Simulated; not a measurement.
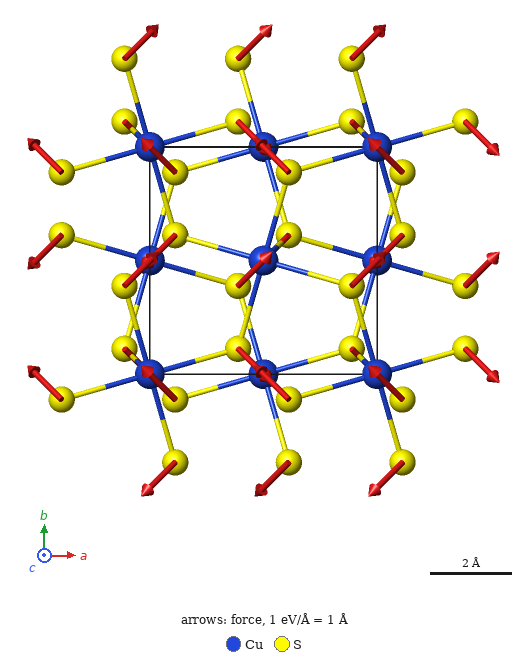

Starting geometry of a crystal of CuS$_{2}$ (a generated structure, set up in Pa-3) with the computed forces as red arrows. A ball-and-stick model of the cell of the calculation, seen along the c axis.

The start is a swapped structure.

The calculation used an electronic-structure code, DFT, PAW plane waves, PBE.

Input
```yaml
crystal:
  lattice:
    - [5.67261351, 0.0, 0.0]
    - [0.0, 5.67261351, 0.0]
    - [0.0, 0.0, 5.67261351]
  atoms:
    - { symbol: Cu, position: [0.0, 0.0, 0.0], spin: 1.0 }
    - { symbol: Cu, position: [0.5, 0.0, 0.5], spin: 1.0 }
    - { symbol: Cu, position: [0.5, 0.5, 0.0], spin: 1.0 }
    - { symbol: Cu, position: [0.0, 0.5, 0.5], spin: 1.0 }
    - { symbol: S, position: [0.38831, 0.38831, 0.38831] }
    - { symbol: S, position: [0.11169, 0.61169, 0.88831] }
    - { symbol: S, position: [0.88831, 0.11169, 0.61169] }
    - { symbol: S, position: [0.61169, 0.88831, 0.11169] }
    - { symbol: S, position: [0.61169, 0.61169, 0.61169] }
    - { symbol: S, position: [0.88831, 0.38831, 0.11169] }
    - { symbol: S, position: [0.11169, 0.88831, 0.38831] }
    - { symbol: S, position: [0.38831, 0.11169, 0.88831] }
kpoints:
  mp_grid: { grid: [4, 4, 4], shift: [0, 0, 0] }
magnetization:
  spin_polarized: true
scf:
  occupations: { method: fermi_dirac }
  lower_state_search: "off"
hamiltonian:
  pseudopotentials: { kind: paw }
  xc: pbe
basis:
  ecutwfc: 420
  fft_grid_basis: typed
relax:
  max_steps: 80
  cell: { p_target: 20.0 }
  f_tol: 0.03
output:
  forces: true
  stress: true
  eigenvalues: true
  bader: true
  populations: true
  elf: true
  write_potential: true
  volumetric_format: npy
  dos:
    e_range: [-12, 8]
    de: 0.05
    projected: { site_lists: { Cu: [Cu], S: [S] } }
checkpoint:
  read: saved_state
```

Launched with:
```bash
dft run input.yaml --threads 2 --pin off --max-ram 4096MiB --backend cpu --events-out ev --progress --plain --runs-dir out
```

Is this structure relaxed? If not, where do the atoms go?

Answer. It isn't relaxed: the largest force vector, on S atoms, is 1.48 eV/Å. The atoms end up moving mostly along the starting forces (cosine between the two patterns 1.00). The largest moves relative to the cell, 0.060 Å, are those of 8 atoms (S5, S6, S7, S8 and others). S6 goes along [−1 −1 1]. Cu stays in place. The volume changes by −8.8 %, with a = b = c 5.673 → 5.501 Å (−3.0 %). Among the contacts that change: S5–S9 2.195 → 2.009 Å, Cu1–S10 2.378 → 2.320 Å. The space group stays Pa-3 (No. 205). Over 4 accepted moves (5 points after the start) the energy rises by 0.735 eV per cell of the calculation. With the target pressure of 20 GPa, the enthalpy E + pV changes by −1.272 eV per cell of the calculation. Largest force component: 0.86 eV/Å at the start, 0.00045 eV/Å at the end. The pressure goes from 4.80 to 20.01 GPa. At 1 point the geometry stayed and the basis and grid were re-selected for the new cell (energy shift of 5.4 meV per cell of the calculation at most each time). The program noted that the starting moments weren't kept.

Timing: the run behind this (12 atoms in its input) needed 2.3 min (wall time) on 2 threads of Arm Neoverse V2, with a peak memory of 0.62 GiB. The host was shared, so the time is rough. The program was a development build.
